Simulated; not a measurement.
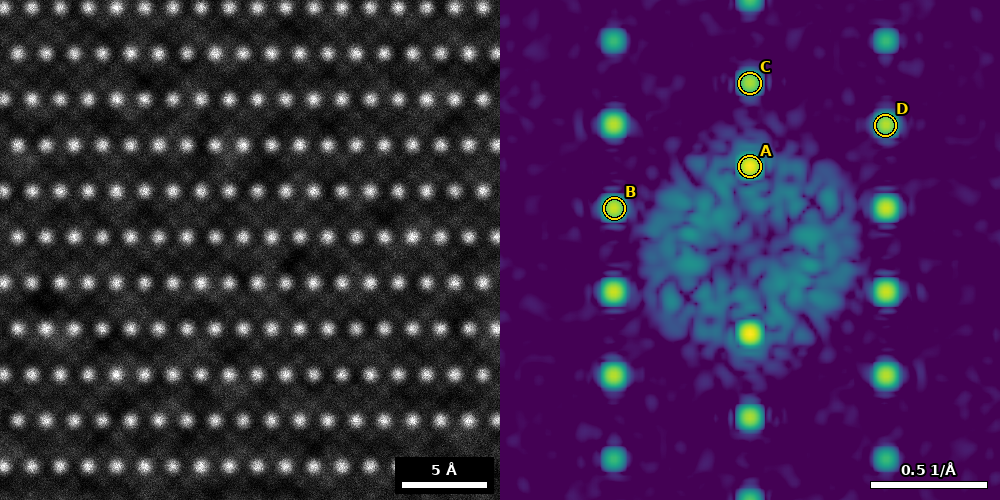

Dark-field STEM-like image of CaB2 (P6/mmm, No. 191) along [201]. Simulation: incoherent imaging, intensity Z^1.7 per atom, probe width 0.66 Å, thin sample. The probe carries 15 % of its weight in a tail 2.5 times as wide. Shot noise and the speckle of an amorphous layer were added. Model: the geometry relaxed at fixed volume with DFT PBEsol, scalar-relativistic, plane waves, PAW; the starting structure was generated, so it need not be a known form of this composition.

The right panel is the modulus of the image's Fourier transform on a logarithmic scale.

a = 3.179 Å, b = 3.179 Å, c = 3.995 Å, α = 90.00°, β = 90.00°, γ = 120.00°

> Index the marked spots and give their plane spacings (the zone axis points at the viewer; indices equivalent by symmetry, or all signs reversed, are as good).

A: (010), d = 2.75 Å; B: (-1 1 2), d = 1.62 Å; C: (020), d = 1.38 Å; D: (1 1 -2), d = 1.24 Å. A and B enclose 73°, and every spot obeys the zone law hu + kv + lw = 0 for [201].

Time and hardware: the PBEsol fixed-volume relaxation behind this (3 atoms in its input) took 2.4 s of wall time on 4 threads (processor not recorded). The command was `dft run input.yaml --threads 4 --pin off --max-ram 4096MiB --backend cpu --events-out ev --progress --plain --runs-dir out`. The program was a development build.
